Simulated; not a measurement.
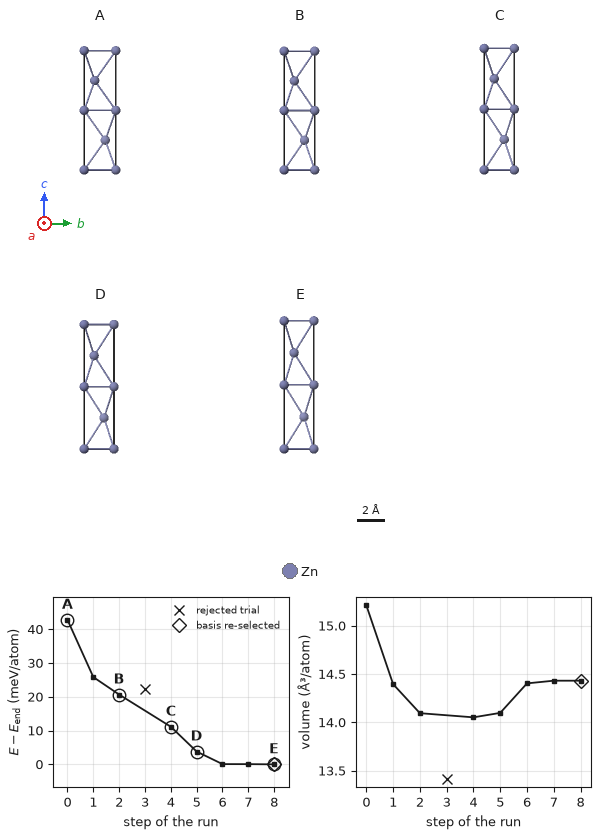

Frames of a relaxation of a crystal of Zn (a generated structure, set up in P6_3/mmc), marked on the history of the run. The picture is a ball-and-stick view of the cell of the calculation, seen along the a axis.

Phase: dhcp.

The calculation used DFT, r2SCAN, plane waves (500 eV) with PAW, scalar-relativistic.

Input
```yaml
crystal:
  lattice:
    - [2.7811174557, 0.0, 0.0]
    - [-1.3905587278, 2.4085183675, 0.0]
    - [0.0, 0.0, 9.0831296103]
  atoms:
    - { symbol: Zn, position: [0.0, 0.0, 0.0] }
    - { symbol: Zn, position: [0.0, 0.0, 0.5] }
    - { symbol: Zn, position: [0.3333333333, 0.6666666667, 0.25] }
    - { symbol: Zn, position: [0.6666666667, 0.3333333333, 0.75] }
hamiltonian:
  xc: r2scan
  pseudopotentials:
    kind: paw
    paw:
      Zn: "pseudopotentials/Zn.paw"
basis:
  ecutwfc: 500
  fft_grid_basis: typed
kpoints:
  mp_grid: { grid: [13, 13, 4], shift: [0, 0, 0] }
magnetization:
  spin_polarized: false
scf:
  occupations: { method: fermi_dirac, width: 0.1 }
relax:
  max_steps: 60
  f_tol: 0.01
  cell: {}
```

Command:
```bash
dft run input.yaml --threads 1 --pin off --max-ram 3584MiB --backend cpu --events-out ev --progress --plain --runs-dir out
```

What happens along the run?

No atom moves by more than 0.005 Å relative to the cell. The drawn cell changes as follows: a = b 2.781 → 2.614 Å (−6.0 %), c 9.083 → 9.759 Å (+7.4 %); the volume changes by −5.1 %. Near-neighbour distances that change, for instance: Zn1–Zn1 2.781 → 2.614 Å, Zn1–Zn3 2.781 → 2.869 Å. The space group stays P6_3/mmc (No. 194). After 6 accepted moves (8 points after the start) the energy has fallen by 42.8 meV per atom. All forces vanish by symmetry, so only the cell relaxes. The pressure goes from −4.92 to 0.00 GPa. The line search rejected the trial step at point 3 of the run, counted from 0. The SCF was repeated once at an unchanged geometry on a basis and grid sized afresh for the cell, which shifted the energy by 0.1 meV per atom at most. Energy changes below include the shifts from bases selected anew. From step 0 to 2: volume −7.3 %, energy −22.1 meV per atom. From step 2 to 4: volume −0.3 %, energy −9.5 meV per atom. From step 4 to 5: volume +0.3 %, energy −7.3 meV per atom. From step 5 to 8: volume +2.4 %, energy −3.8 meV per atom.

The r2SCAN relaxation behind this (4 atoms in its input) needed 2.4 min (wall time) on one thread of Intel Xeon Platinum 8259CL (Skylake/Cascade Lake). The host was shared with other jobs. The program was a development build.
